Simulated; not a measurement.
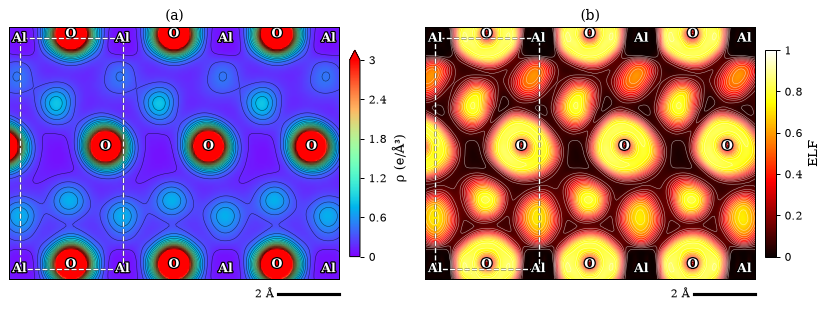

Figure. Al2O3. (a) valence electron density; (b) ELF on the (110) plane of the conventional cell.

Space group Pmn2₁; computed pressure about 127 GPa in this cell.

Method: DFT, PBE, plane-wave PAW, default files, scalar-relativistic.

Core electrons are frozen (PAW), and the valence fields are smoothed inside the atomic spheres.

Q: Read the bonding off the picture.

A: Atoms in the plane: Al and O. Atoms just off the plane (Al, 0.6 Å away and O, 0.8 Å away) can leave unmarked features too. Al–O (1.71 Å): ρ is about 0.85 e/Å³ halfway; the ELF peaks at about 0.85 in the valence shell of O, 0.7 Å from its nucleus, and is about 0.80 at the midpoint. Between the atoms the lowest density in this plane is 0.07 e/Å³. The ELF also peaks beside O, away from the bonds: lone-pair regions.

Q: Does the calculation give a band gap?

A: It is gapped, with a Kohn–Sham gap of 5.9 eV on the k-point mesh (the band edges may lie off the mesh, which would make the gap smaller).

Run time: the run behind this (10 atoms in its input) took 48 s (wall time) on 4 threads of Arm Neoverse V2, with a peak memory of 0.78 GiB. The host was shared, so the time is rough. The program was a development build.
